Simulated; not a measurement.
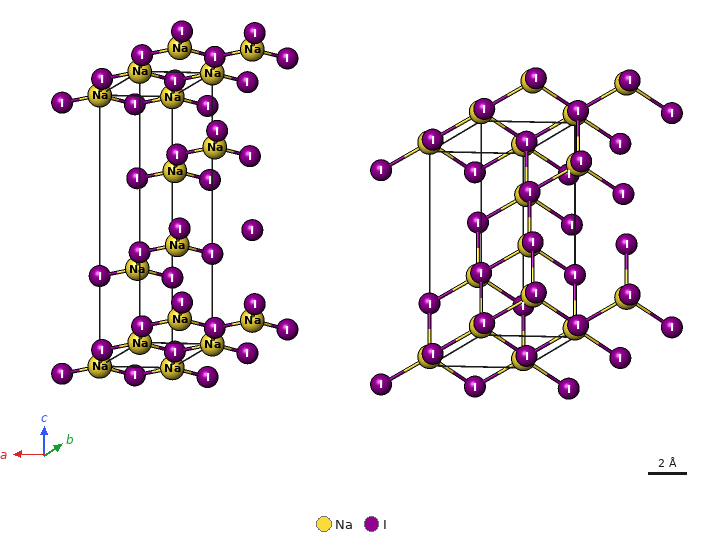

Two geometries of crystalline NaI (built on the BN-160 type type), drawn at one scale. One is the start of a relaxation, the other its converged end. Style: ball-and-stick. Shown: the conventional cell (3 times the calculation's cell), repeated 1 × 2 × 1 with one cell outlined, from a free direction. Lengths and directions refer to the drawn axes.

Computed with DFT, PBEsol, plane waves, PAW. (plane-wave cutoff 420 eV; k-point mesh 6 × 6 × 6; occupations fermi dirac; smearing width 0.03 eV; no spin polarisation; cell and atoms relaxed; force threshold 0.01 eV/Å; at most 120 steps)

Which one is relaxed?

The right one is the relaxed one. The largest moves relative to the cell, 0.52 Å, are those of Na and I atoms. By element the largest moves are I 0.52 Å, Na 0.52 Å. The drawn cell changes as follows: a = b 3.851 → 4.971 Å (+29.1 %), c 15.575 → 12.309 Å (−21.0 %); the volume changes by +31.7 %. Near-neighbour distances that change, for instance: I–Na 5.188 → 3.056 Å, I–Na 2.224 → 3.055 Å. New near contacts form: I–Na (5.19 → 3.06 Å). Among the angles between lasting bonds that change: I–Na–I 120.0° → 108.9°, Na–I–Na 120.0° → 108.9°. The space group stays R3m (No. 160). The energy falls by 2363 meV per atom in 14 accepted moves (16 points after the start). The largest force component goes from 0.031 to 0.00029 eV/Å. Pressure: 33.78 GPa at the start and 0.02 GPa at the end. The SCF was repeated twice at an unchanged geometry on a basis and grid sized afresh for the cell, which shifted the energy by 17.5 meV per atom at most.

Limits of the set-up: without a dispersion correction the spacing of layers or molecules that only dispersion holds together is unreliable.

Cost: the PBEsol relaxation behind this (2 atoms in its input) took 31 s of wall time on 2 threads of Arm Neoverse V2, with a peak memory of 0.4 GiB. Launch command: `dft run input.yaml --threads 2 --pin off --max-ram 2211MiB --backend cpu --events-out ev --progress --plain --runs-dir out`. The host was shared, so the time is rough. The program was a development build.
